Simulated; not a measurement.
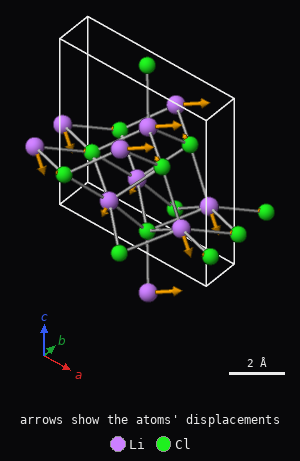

One vibrational mode of crystalline LiCl (a generated structure) at the zone centre. The orange arrows are the displacements of the atoms (eigenvector over the root of the mass), of arbitrary overall length and sign. The picture is a ball-and-stick view of the cell of the calculation, seen slightly off an axis.

All numbers below come from an electronic-structure code, DFT PBE, scalar-relativistic, plane waves, PAW. (plane-wave cutoff 420 eV; k-point mesh 4 × 6 × 4; occupations fixed; no spin polarisation)

Frequencies are those without the non-analytic (LO–TO) term.

### Describe the mode and give its frequency.

This is the A′ mode at 292 cm⁻¹, optical level 12 of 15, counted from below, infrared- and Raman-active by symmetry. It stretches the Cl–Li bonds (2.41 Å); the kinetic energy is shared as Li 86 %, Cl 14 %. Its infrared intensity is 5.6 (D/Å)²/amu.

Time and hardware: the PBE phonon run behind this took 8.6 min on one thread of Arm Neoverse V1, with a peak memory of 0.97 GiB. The host was shared with other jobs. The program was a development build.
